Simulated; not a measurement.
# Run report: TiO$_{2}$, band-structure calculation (part 2 of 2)

TiO$_{2}$ (I4/mmm, 3 atoms in the cell); DFT, HSE06, plane waves, PAW, no spin polarisation; cutoff 420 eV, 6×6×6 k-mesh, fixed occupations. The structure was built on a prototype by a generator. The geometry comes from this level: r2SCAN (a point of a series of strains). It belongs to a series of runs on one base structure; here: uniaxial_z strain +5.0%.

Geometry of the input (Å; fractional positions):
```
0.0000  2.3968  2.5167
2.3968  0.0000  2.5167
2.3968  2.3968  0.0000
Ti 0.0000  0.0000  0.0000
O  0.2500  0.2500  0.2500
O  0.7500  0.7500  0.7500
```

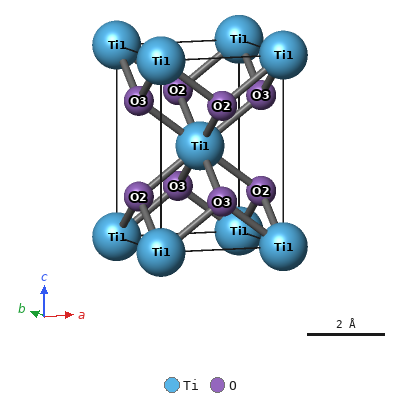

Figure 1. The input geometry (ball-and-stick view of the cell 2 times as large as that of the calculation, set on its symmetry axes, seen slightly off an axis; atoms are numbered from 1 in the order of the input).

Output, continued
```
--- Stress (GPa, compression-positive) ---
       -6.569280       0.000000       0.000000
        0.000000      -6.569280       0.000000
        0.000000       0.000000     -33.840297
  P = ⅓ Tr σ = -15.6596 GPa (-156.596 kbar)
--- Band table (eV; the first three rows and the last of 30) ---
  k-point 0: bands = ["-51.7229", "-26.1400", "-26.1400", "-26.1233", "-10.6783", "-6.8529", "4.2903", "4.2903", "4.4297", "9.1665", "9.9330", "9.9330", "13.0367", "13.3038", "17.1041", "17.1041"]
  k-point 1: bands = ["-51.7182", "-26.1944", "-26.1464", "-26.1361", "-10.3608", "-7.2080", "4.5680", "4.6148", "5.0490", "8.5882", "9.2033", "9.3149", "13.4576", "13.6449", "16.3370", "16.8788"]
  k-point 2: bands = ["-51.7087", "-26.3076", "-26.1593", "-26.1544", "-9.6230", "-7.9128", "5.1295", "5.2144", "6.3944", "7.5692", "8.1782", "8.3746", "13.6634", "13.6856", "14.9816", "16.7335"]
  k-point 29: bands = ["-51.6999", "-26.3600", "-26.2052", "-26.2052", "-8.9387", "-8.1551", "3.1469", "5.7473", "5.7473", "8.5558", "8.5558", "10.2958", "13.7465", "13.9576", "14.3065", "15.8225"]
```

File bands.tsv
```
# k_distance	band_0	band_1	band_2	band_3	band_4	band_5	band_6	band_7	band_8	band_9	band_10	band_11	band_12	band_13	band_14	band_15
# fermi_ev = 10.830773
# lock_threshold_ev = 1e-6
# [0, 0, 0] at k_distance = 0.000000
# [0.5, 0, 0.5] at k_distance = 1.310730
# [0.625, 0.25, 0.625] at k_distance = 1.763244
# [0.375, 0.375, 0.75] at k_distance = 2.559655
# [0.5, 0.5, 0.5] at k_distance = 3.337038
# [0.5, 0.25, 0.75] at k_distance = 4.242065
# [0, 0.5, 0.5] at k_distance = 5.707506
# levels_relative_to = fermi_ev
# free_energy_ev = -3636.870856
# largest_residual_norms_ev = 1.261e-4 3.231e-4 3.381e-4 3.300e-4 4.718e-4 4.332e-4 9.268e-4 1.783e-3 1.731e-3 2.131e-3 2.143e-3 2.146e-3 1.012e-3 8.963e-4 1.497e-3 1.292e-3
0.000000	-62.553715	-36.970771	-36.970771	-36.954062	-21.509089	-17.683717	-6.540453	-6.540453	-6.401104	-1.664224	-0.897795	-0.897795	2.205970	2.473005	6.273364	6.273364
1.310730	-62.527223	-37.204300	-37.057969	-37.021441	-19.458873	-19.319443	-7.735739	-5.363122	-4.994521	-2.911554	-2.049843	0.000000	2.861813	3.310827	3.802048	4.990489
1.763244	-62.528259	-37.160642	-37.091770	-37.021961	-19.462670	-19.361026	-7.186088	-5.444547	-4.885375	-3.317341	-2.161599	-0.467073	2.925852	3.303778	4.172104	4.515569
2.559655	-62.530338	-37.144122	-37.094864	-37.022931	-19.636469	-19.189857	-7.097749	-5.292215	-4.770182	-3.054107	-2.276112	-0.952641	2.968870	3.208310	3.896187	4.574152
3.337038	-62.534784	-37.193839	-36.996503	-36.994083	-19.903453	-19.229179	-5.438400	-5.216223	-3.802854	-3.781288	-2.986591	-2.880571	2.597005	2.716794	3.682863	5.961764
4.242065	-62.528980	-37.120908	-37.106932	-37.047423	-19.562202	-19.239652	-6.653444	-6.403005	-3.817264	-3.570124	-2.490571	-0.501270	3.038833	3.487431	3.955521	4.104268
5.707506	-62.527223	-37.204300	-37.057969	-37.021441	-19.458873	-19.319443	-7.735739	-5.363122	-4.994521	-2.911554	-2.049843	0.000000	2.861813	3.310827	3.802048	4.990489
```

File rho_z.tsv
```
# z_ang	rho[e/angstrom^3]
# format = dft-planar-average/11
# lattice	0.000000000	2.396827253	2.516668615
# lattice	2.396827253	0.000000000	2.516668615
# lattice	2.396827253	2.396827253	0.000000000
# sites	3
# site	22	0.000000000	0.000000000	0.000000000
# site	8	1.198413626	1.198413626	1.258334308
# site	8	3.595240879	3.595240879	3.775002923
0.000000	1.291486e0
0.141234	1.272321e0
0.282469	1.219397e0
0.423703	1.141744e0
0.564938	1.049363e0
0.706172	9.527637e-1
0.847406	8.566668e-1
0.988641	7.559396e-1
1.129875	6.421659e-1
1.271110	5.190320e-1
1.412344	4.094177e-1
1.553578	3.382419e-1
1.694813	3.145761e-1
1.836047	3.382419e-1
1.977282	4.094177e-1
2.118516	5.190320e-1
2.259750	6.421659e-1
2.400985	7.559396e-1
2.542219	8.566668e-1
2.683454	9.527637e-1
2.824688	1.049363e0
2.965922	1.141744e0
3.107157	1.219397e0
3.248391	1.272321e0
```

File v_z.tsv
```
# z_ang	v_es[eV]	v_tot[eV]
# format = dft-planar-average/11
# xc	hse06
# density_cutoff_ev	1680
# datasets	Ti=:simpson_from_first_knot:soft:fock:shift=0	O=:simpson_from_first_knot:soft:fock:shift=0
# lattice	0.000000000	2.396827253	2.516668615
# lattice	2.396827253	0.000000000	2.516668615
# lattice	2.396827253	2.396827253	0.000000000
# sites	3
# site	22	0.000000000	0.000000000	0.000000000
# site	8	1.198413626	1.198413626	1.258334308
# site	8	3.595240879	3.595240879	3.775002923
0.000000	2.161341e0	-8.819722e0
0.141234	1.722729e0	-9.232713e0
0.282469	1.096252e0	-9.795023e0
0.423703	8.667269e-1	-9.864944e0
0.564938	1.118981e0	-9.321090e0
0.706172	1.964173e0	-8.089341e0
0.847406	3.420248e0	-6.132276e0
0.988641	5.361755e0	-3.721025e0
1.129875	7.508349e0	-1.310253e0
1.271110	9.555814e0	9.819077e-1
1.412344	1.138181e1	3.151425e0
1.553578	1.296661e1	4.966970e0
1.694813	1.372321e1	5.776092e0
1.836047	1.296661e1	4.966970e0
1.977282	1.138181e1	3.151425e0
2.118516	9.555814e0	9.819077e-1
2.259750	7.508349e0	-1.310253e0
2.400985	5.361755e0	-3.721025e0
2.542219	3.420248e0	-6.132276e0
2.683454	1.964173e0	-8.089341e0
2.824688	1.118981e0	-9.321090e0
2.965922	8.667269e-1	-9.864944e0
3.107157	1.096252e0	-9.795023e0
3.248391	1.722729e0	-9.232713e0
```

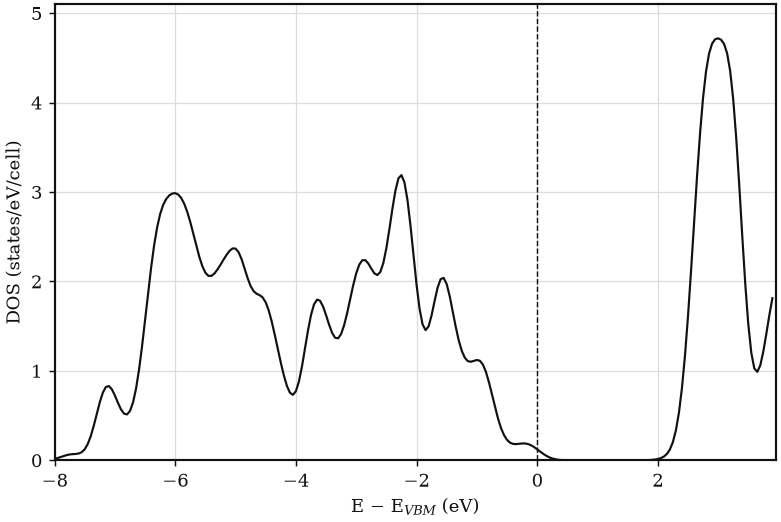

Figure 2. Density of states (the curve is built from the levels of the k mesh with Gaussians 0.4 eV wide, which also blur the band edges), with energies from the valence-band top. There is a gap of 2.21 eV on the k-point mesh. Small ripples come from the finite k-point mesh.

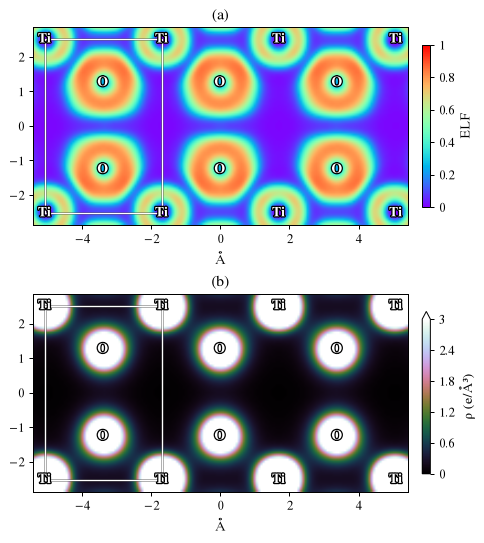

Figure 3. (a) ELF; (b) valence charge density (pseudo) on the (010) plane of the conventional cell. The section cuts through Ti and O sites. Ti–O (2.11 Å): ρ at the midpoint is about 0.51 e/Å³; the ELF is about 0.25 at the midpoint. Away from the nuclei the density in this plane falls to 0.02 e/Å³ at its lowest. The strong features right at Ti lie inside the PAW spheres (semicore, d or f shells) and say nothing about bonding. The fields are those of the smooth PAW valence density.

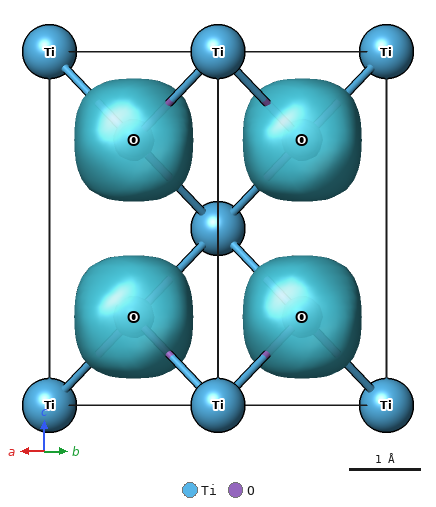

Figure 4. Isosurface of the electron localisation function at 0.6 (cyan), seen along [110]. Only the valence region is drawn (cores and ρ < 0.01 e/Å³ removed). Sticks mark near contacts. The outline is the cell set on symmetry axes. Values along some short contacts: Ti–O (2.11 Å): the ELF is about 0.25 at the midpoint.

Key numbers

```csv
quantity,value
outcome,converged
space group (tolerance 0.01 Å),I4/mmm (139)
electrons treated,24
free energy,−3636.8709 eV
Fermi energy,10.831 eV
gap on the k-point mesh,2.21 eV
pressure,−15.66 GPa
largest force (length of the vector),under 0.001 eV/Å
wall time,3.7 min (CPU time 3.3 min)
peak memory,1 GiB
```

Remarks

Warnings of the run: the exchange loop's threshold is looser than advised for the stress; the SCF threshold is looser than advised for the printed stress.
